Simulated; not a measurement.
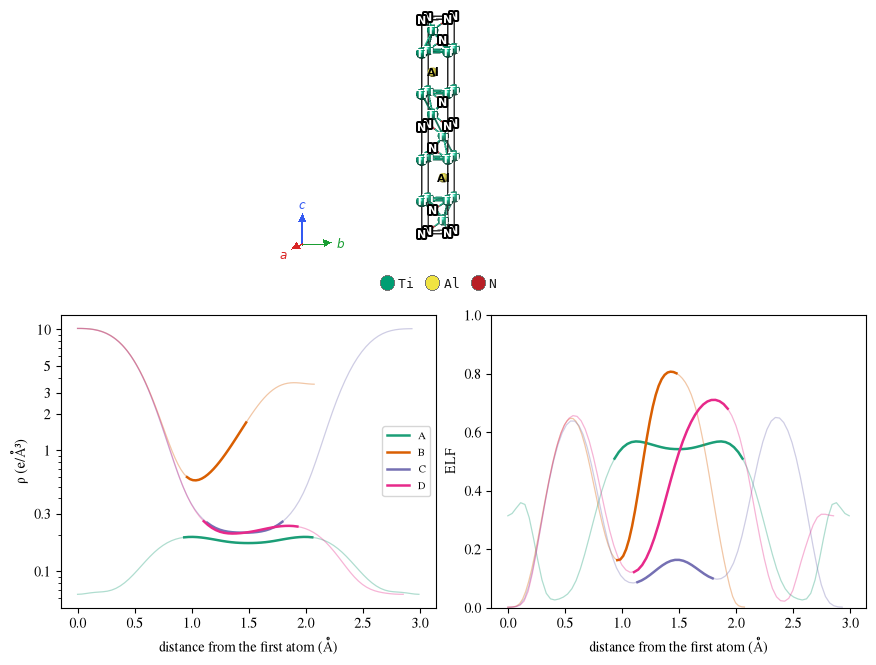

Ti4AlN3. Valence charge density (pseudo) and electron localisation function along straight lines between neighbouring atoms. Thin, pale parts lie inside the atomic spheres. The structure is drawn too.

Space group P6₃/mmc; computed without spin polarisation.

All numbers below come from DFT, PBE, plane-wave PAW, default files, scalar-relativistic.

In a PAW calculation such maps are meaningful between the atoms, not at the nuclei.

> Which curve belongs to which contact (Al–Al, Ti–Al, Ti–N and Ti–Ti)? The first atom named is at distance zero.

Curve A: Al–Al (2.99 Å): the density is about 0.17 e/Å³ at the midpoint; the ELF is about 0.55 at the midpoint. Curve B: Ti–N (2.07 Å): ρ is about 0.56 e/Å³ halfway; the ELF peaks at about 0.80 in the valence shell of N, 0.6 Å from its nucleus, and is about 0.20 at the midpoint (no shared electron pair shows on this line). Curve C: Ti–Ti (2.93 Å): the density is about 0.21 e/Å³ at the midpoint; the ELF is about 0.15 at the midpoint: no shared electron pair shows on this line. Curve D: Ti–Al (2.85 Å): ρ is about 0.21 e/Å³ halfway; the ELF is about 0.45 at the midpoint.

Timing: the run behind this (16 atoms in its input) took 33 s of wall time on 4 threads of Intel Xeon Platinum 8259CL (Skylake/Cascade Lake), with a peak memory of 1.1 GiB. Command: `dft run input.yaml --threads 4 --pin off --max-ram 8192MiB --backend cpu --events-out ev --progress --plain --runs-dir out`. The host was shared, and the program was a development build.
